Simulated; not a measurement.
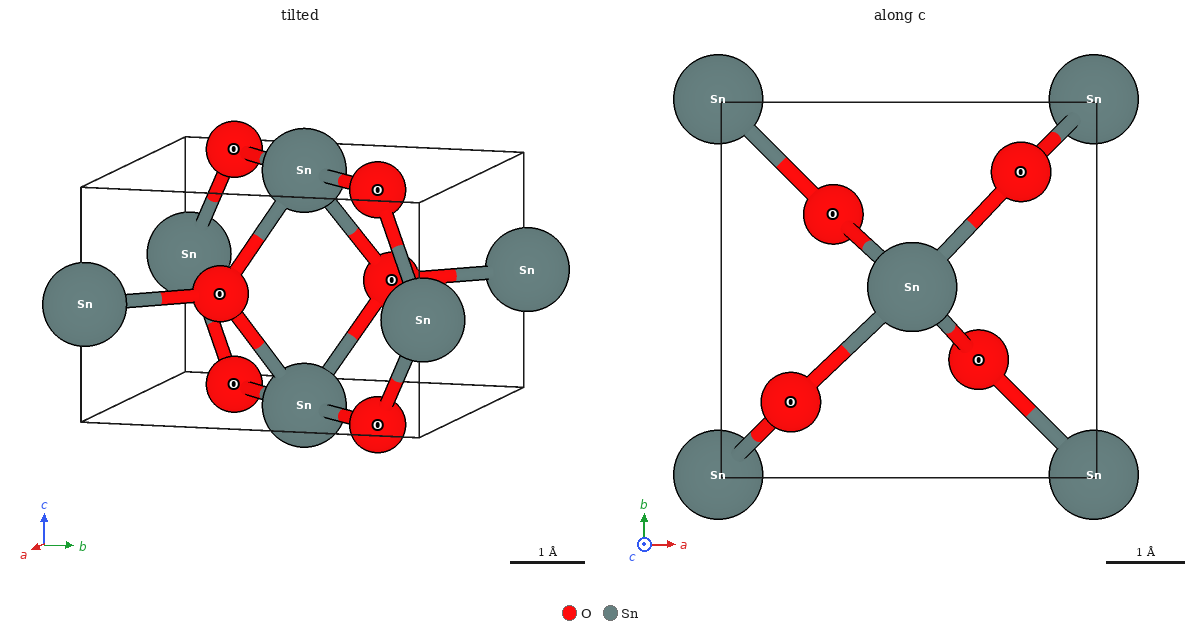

The image is a ball-and-stick drawing of a crystal, viewed slightly off an axis and along the c axis. The unit cell is outlined; an atom on or near a face, edge or corner is repeated at each equivalent position.

SnO2, a = 4.83 Å, b = 4.83 Å, c = 3.24 Å, α = 90.00°, β = 90.00°, γ = 90.00°.

Setup: DFT PBE, spin-orbit coupling, plane waves, PAW; a cutoff energy of 420 eV, 6×6×10 k-mesh, Gaussian smearing of 0.05 eV, no moments seeded, so the run stays non-magnetic, spinor wavefunctions.

Classify it as metallic or gapped, with the value.

Answer. A semiconductor at this level, with a gap of 0.62 eV on the k-mesh (the true edges may lie between mesh points, so the gap can be somewhat smaller).

How far is the cell from zero pressure?

Answer. The computed pressure is 0.3 GPa (compressed: it would expand).

Source of the structure: a structure type known for this compound. The cell was then strained or its atoms displaced on purpose. It went into a calculation with the program.

At this level of theory the run's own cell isn't at rest (force components up to 1.7 eV/Å), so its distances can differ from those at equilibrium, the more so the softer the solid.

Timing: the PBE single point with spin-orbit coupling behind this (6 atoms in its input) took 79 s of wall time on 4 threads of Arm Neoverse V1, with a peak memory of 1.3 GiB. The command was `dft run input.yaml --threads 4 --pin off --max-ram 7168MiB --backend cpu --events-out ev --progress --plain --runs-dir out`. The host was shared, and the program was a development build.
